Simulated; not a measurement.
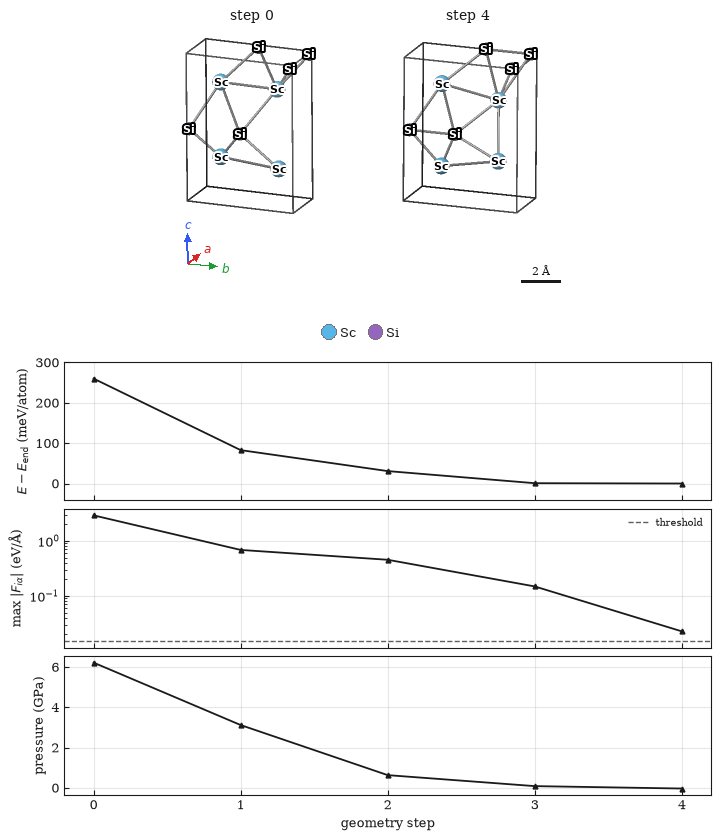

First and last geometry of a relaxation of solid ScSi (built on the CuAu (L1_0)_123 type) (coarse preliminary run), with the history of the run. The picture is a ball-and-stick view of the cell of the calculation, seen from a free direction.

Theory: DFT PBE, scalar-relativistic, plane waves, PAW. Settings: plane-wave cutoff 420 eV; k-point mesh 8 × 4 × 4; occupations gaussian; smearing width 0.1 eV; no spin polarisation; cell and atoms relaxed; force threshold 0.015 eV/Å; at most 120 steps.

> What do the curves and the structures tell?

The run was cut off at its time limit before the relaxation converged, so the last structure is only a point on the way. A Sc atom moves most relative to the cell: 0.48 Å along [1 1 −3]. Largest moves by element: Sc 0.48 Å, Si 0.32 Å. Cell: a 3.021 → 2.923 Å (−3.3 %), b 5.775 → 6.186 Å (+7.1 %), c 7.906 → 7.678 Å (−2.9 %), α 91.3° → 90.0°, β 91.2° → 90.0°, γ 90.1° → 90.0°. Volume +0.7 %. Some distances before and after: Sc–Sc 4.222 → 3.270 Å, Si–Si 3.028 → 3.733 Å, Sc–Sc 3.893 → 3.271 Å, Sc–Sc 2.634 → 3.144 Å. New near contacts form: Sc–Sc (4.22 → 3.27 Å). The space group (tolerance 0.01 Å) goes from P1 (No. 1) to Cmmm (No. 65). The energy falls by 260 meV per atom in 4 geometry steps. Largest force component: 2.9 eV/Å at the start, 0.023 eV/Å at the end. Pressure: 6.22 GPa at the start and −0.03 GPa at the end. The run took 5 min on 1 thread of AMD EPYC 7R43 64-Core Processor (Zen 3), on a shared host, peak memory 0.55 GiB.
